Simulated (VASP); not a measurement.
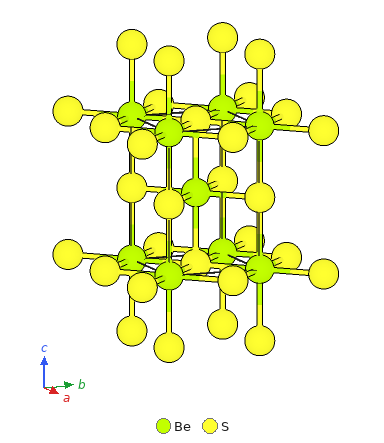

Structure drawing (ball-and-stick), viewed slightly off an axis. The parallelepiped is the conventional unit cell. A few atoms beyond the faces are included.

BeS, space group I4/mmm (No. 139), a = 3.12 Å, b = 3.12 Å, c = 4.63 Å, α = 90.00°, β = 90.00°, γ = 90.00°.

Results below were computed with DFT, r2SCAN, plane waves, PAW (VASP); the settings were wavefunction cutoff 520 eV, k-points about 0.24 Å⁻¹ apart, Gaussian smearing of 0.01 eV.

### Predict the gap.

A semiconductor at this level, with a gap of 1.09 eV, indirect; the smallest direct gap is 4.34 eV.

### Give the pressure and its sign.

The computed pressure is 14.0 GPa (compressed: it would expand). The stress isn't hydrostatic: its largest component is 16.8 GPa in size.

The cell started as a structure type filled with these elements by a generator (whether the compound takes this form wasn't checked). The cell was then strained or its atoms displaced on purpose. It went into a calculation with VASP.

At this level of theory the cell isn't at rest (compressed, at 14 GPa), so its distances can differ from those at equilibrium, the more so the softer the solid.

Cost: the r2SCAN single point behind this (2 atoms in its input) took 25 s of wall time on one MPI rank of Intel Xeon 6975P-C. The command was `mpirun -np 1 vasp_std`. The host was shared with other jobs, which can slow a run.
